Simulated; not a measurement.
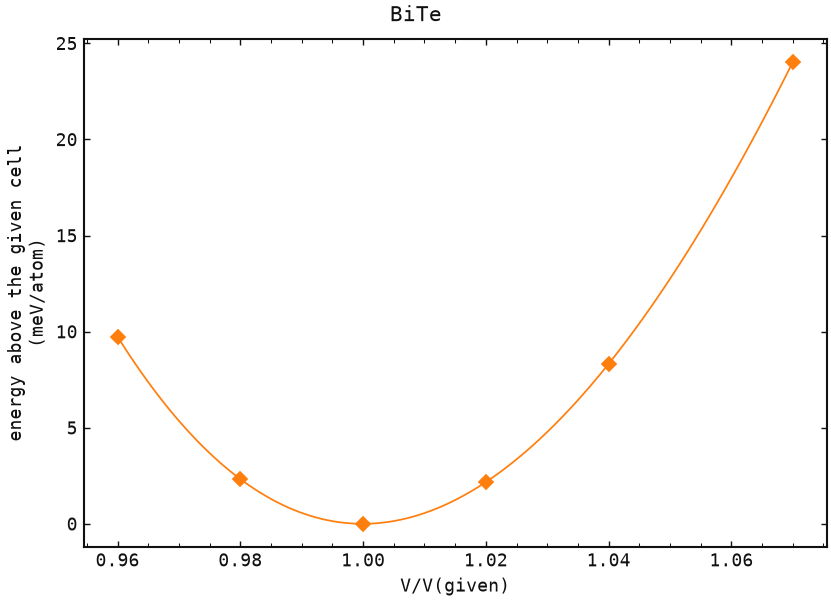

The plot gives the computed energy above the given cell against V/V(given) for BiTe, space group Pm-3m (No. 221) (cell built by us, not taken from a database).

Starting cell:
```cif
data_structure
_symmetry_space_group_name_H-M 'P 1'
_symmetry_Int_Tables_number 1
_cell_length_a 3.9041
_cell_length_b 3.9041
_cell_length_c 3.9041
_cell_angle_alpha 90.000
_cell_angle_beta 90.000
_cell_angle_gamma 90.000
_cell_volume 59.51
loop_
_atom_site_label
_atom_site_type_symbol
_atom_site_fract_x
_atom_site_fract_y
_atom_site_fract_z
_atom_site_occupancy
Bi1 Bi 0.00000 0.00000 0.00000 1
Te1 Te 0.50000 0.50000 0.50000 1
```

Computed with an electronic-structure code: plane-wave density functional theory, PAW datasets, Gaussian smearing 0.05 eV: equation of state, the given cell scaled in volume with shape and atoms relaxed at each volume (as far as symmetry leaves them free); third-order Birch-Murnaghan fit. Level: r2SCAN, no spin polarisation.

```
     setting     value
     PAW set    soft_2
 wave cutoff    500 eV
      k mesh  10×10×10
symmetry use  detected
```

V(given) is 29.75 Å³/atom.

From this curve and the settings, what does the calculation give for the pressure at the same points?

The pressure falls from 2.706 GPa at V/V(given) 0.96 to −3.384 GPa at 1.07, and changes sign near 1.00.

```json
{"V/V(given)": "0.96", "pressure (GPa)": "2.706"}
{"V/V(given)": "0.98", "pressure (GPa)": "1.280"}
{"V/V(given)": "1.00", "pressure (GPa)": "0.001"}
{"V/V(given)": "1.02", "pressure (GPa)": "-1.139"}
{"V/V(given)": "1.04", "pressure (GPa)": "-2.146"}
{"V/V(given)": "1.07", "pressure (GPa)": "-3.384"}
```

Note: a displaced or strained cell of this compound lies below its relaxed cell.

Time and hardware: 6 of the runs behind this (r2SCAN single point; inputs of 2 atoms) took 3.8 to 17 s of wall time each (median 4.4 s), on 2 threads of Arm Neoverse V2. Launch command: `dft run input.yaml --threads 2 --pin off --max-ram 2662MiB --backend cpu --events-out ev --progress --plain --runs-dir out`. The hosts were shared, and the program was a development build.
